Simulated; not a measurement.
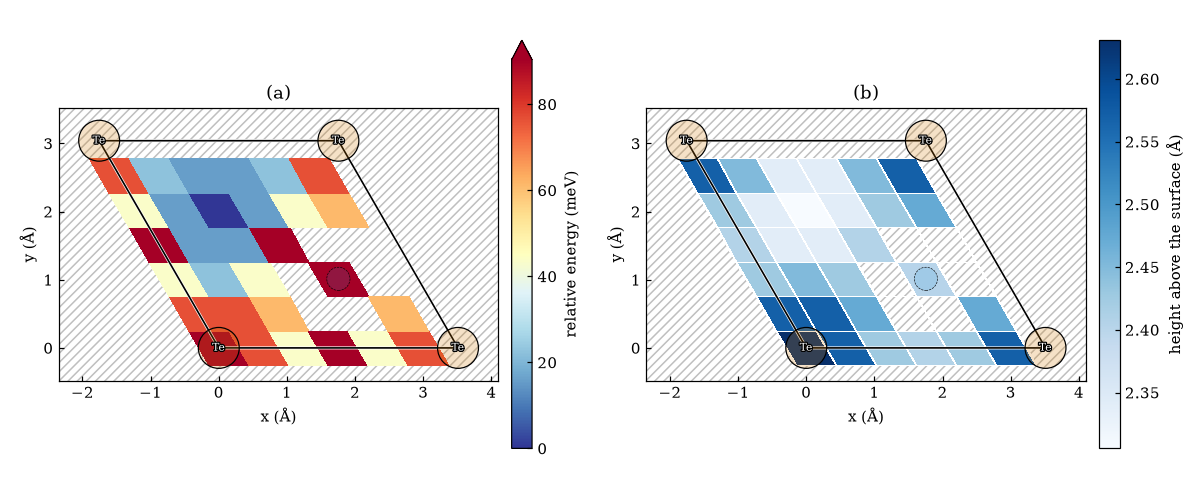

Cl on a two-dimensional sheet of Te₂W of the 1H type (12 atoms of substrate and one adsorbate in a 2 × 2 cell). 
- Cl is moved over the surface cell; relaxed at each place: the height of the adsorbate's atoms; substrate rigid; the origin of the map has the adsorbate above Te5.
- Places are given modulo a cell vector. The map is drawn in real space over the plane of the surface.
- The grid has 6 × 6 points; 9 points were computed and 21 follow by symmetry. At 6 points there is no value.
- Places are given in fractions of the 1 × 1 surface cell.
- Energies are in meV, from the lowest grid point.
- Method: DFT PBE+D3(BJ), scalar-relativistic, plane waves, PAW. Settings: cutoff 420 eV, k-mesh 6×6×1, gaussian smearing 0.05 eV, spin-polarised.

Panel (a) is the energy; panel (b) is the computed height above the surface, in Å.

Drawn: one coloured cell a grid point, labelled circles for the atoms of the top layer and small ones for the second layer, the outline of one cell of the plane, one colour for all values above the top of the scale, hatched blanks where no value was computed.

Q: How does the height above the surface vary over the map, and what is it at the lowest grid point?

A: It runs from 2.31 Å at a threefold hollow, (2/6, 4/6) of the cell vectors to 2.63 Å at the top site over a surface Te atom, (0/6, 0/6) of the cell vectors. At the lowest grid point, a threefold hollow, (2/6, 4/6) of the cell vectors, it is 2.31 Å.

```
second ↓, first →   0/6   1/6   2/6   3/6   4/6   5/6
              5/6  2.57  2.45  2.34  2.34  2.45  2.57
              4/6  2.43  2.34  2.31  2.34  2.43  2.47
              3/6  2.41  2.34  2.34  2.41     –     –
              2/6  2.43  2.45  2.43     –  2.40     –
              1/6  2.57  2.57  2.47     –     –  2.47
              0/6  2.63  2.57  2.43  2.41  2.43  2.57
```

PAW datasets: the set soft_1.

The run behind this (13 atoms in its input) took 61 min on 4 threads of Arm Neoverse V2. The command was `dft run input.yaml --threads 4 --pin off --max-ram 12288MiB --backend cpu --events-out ev --progress --plain --runs-dir out`. The host was shared, and the program was a development build.
